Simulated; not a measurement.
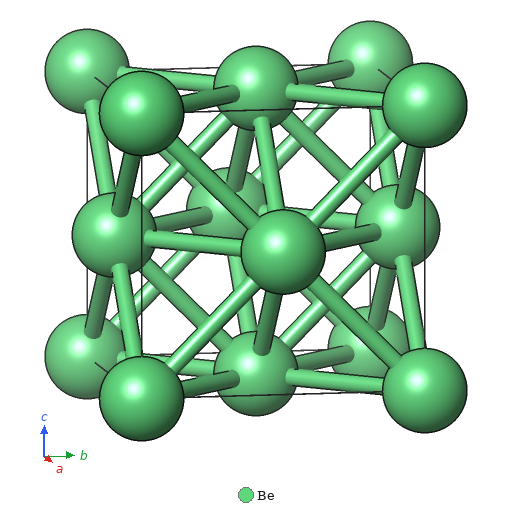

System: Be, space group Fm-3m (No. 225). The picture shows the conventional cell.

Structure:
```cif
data_structure
_symmetry_space_group_name_H-M 'P 1'
_symmetry_Int_Tables_number 1
_cell_length_a 2.2333
_cell_length_b 2.2333
_cell_length_c 2.2333
_cell_angle_alpha 60.000
_cell_angle_beta 60.000
_cell_angle_gamma 60.000
_cell_volume 7.88
loop_
_atom_site_label
_atom_site_type_symbol
_atom_site_fract_x
_atom_site_fract_y
_atom_site_fract_z
_atom_site_occupancy
Be1 Be 0.00000 0.00000 0.00000 1
```

One of the inputs:
```
crystal:
  lattice:
    - [0.0, 1.557848968, 1.557848968]
    - [1.557848968, 0.0, 1.557848968]
    - [1.557848968, 1.557848968, 0.0]
  atoms:
    - { symbol: Be, position: [0.0, 0.0, 0.0] }
hamiltonian:
  xc: pbe
  pseudopotentials:
    kind: paw
    paw:
      Be: "pseudopotentials/Be.paw"
basis:
  ecutwfc: 420
  fft_grid_basis: typed
kpoints:
  mp_grid: { grid: [28, 28, 28], shift: [0, 0, 0] }
magnetization:
  spin_polarized: false
scf:
  occupations: { method: fermi_dirac, width: 0.1 }
output:
  stress: true
```

How it was computed, with an electronic-structure code: plane-wave DFT, scalar-relativistic PAW made under PBE with cores redone for the functional, no dispersion; the given relaxed cell is scaled uniformly, energy at zero smearing counts from the unscaled cell, pressure at the given Fermi-Dirac smearing is positive in compression. Level: PBE, no spin polarisation.

- wave cutoff: 420 eV
- smearing width: 0.1 eV
- k mesh: 28×28×28

V(given) is 7.88 Å³/atom.

Predict the energy change per atom and pressure against V/V(given). The V/V(given) takes the values 0.88, 0.92, 0.96, 1.00, 1.04, 1.08, 1.12.

A third-order Birch–Murnaghan fit gives V0 = 7.87 Å³/atom, B0 = 120 GPa and B′ = 3.5. The energy change per atom is 50.53 meV at V/V(given) 0.88 and 36.04 meV at 1.12; the lowest computed point is at V/V(given) 1.00 (0.00 meV), in a single well. The pressure falls from 19.12 GPa at V/V(given) 0.88 to −11.11 GPa at 1.12, and changes sign near 1.00.

```csv
V/V(given),energy change per atom (meV),pressure (GPa)
0.88,50.53,19.12
0.92,20.83,11.55
0.96,4.77,5.27
1.00,0.00,0.05
1.04,4.57,-4.32
1.08,17.00,-8.00
1.12,36.04,-11.11
```

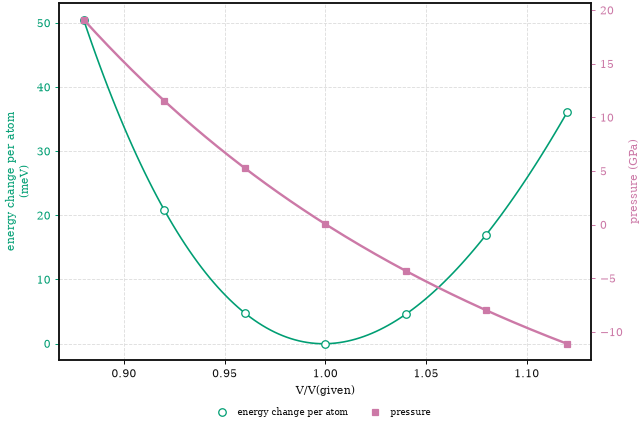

Run times: 7 timed runs behind this (PBE equation of state) needed 3.3 to 4.7 s of wall time each (median 4 s), on one thread (processor not recorded). The program was a development build.
